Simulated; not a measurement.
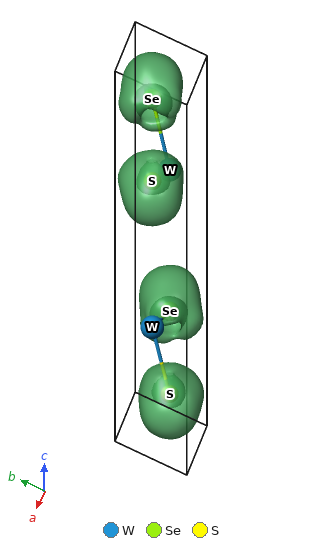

WSeS. Isosurface of the electron localisation function at 0.7 (green), seen at an oblique angle. Only the valence region is drawn (cores and ρ < 0.01 e/Å³ removed). Sticks mark near contacts.

Space group P6₃mc; a generated structure, not necessarily the stable one; not relaxed (largest force 0.6 eV/Å); computed pressure about −4 GPa in this cell.

These are results of DFT HSE06, scalar-relativistic, plane waves, PAW, not measurements.

In a PAW calculation such maps are meaningful between the atoms, not at the nuclei.

Question: What do the ELF domains correspond to?

Answer: The ELF exceeds this value in two regions wrapped around S (the valence shell of each) and two regions wrapped around Se (the valence shell of each), counted in one cell of 6 atoms. Regions shared between cells count once. Along the contacts the grid gives the following. W–S (2.43 Å): the ELF peaks at about 0.85 in the valence shell of S, 0.8 Å from its nucleus, and is about 0.50 at the midpoint. W–Se (2.54 Å): the ELF is about 0.55 at the midpoint.

Question: Does the calculation make it a metal, or give it a gap?

Answer: It is gapped, with a Kohn–Sham gap of 2.0 eV on the k-point mesh, an upper bound to the gap of this method.

The HSE06 single point behind this (6 atoms in its input) took 23 min of wall time on one thread of Arm Neoverse V2, with a peak memory of 1.6 GiB. Launch command: `dft run input.yaml --threads 1 --pin off --max-ram 2560MiB --backend cpu --events-out ev --progress --plain --runs-dir out`. The host was shared, and the program was a development build.
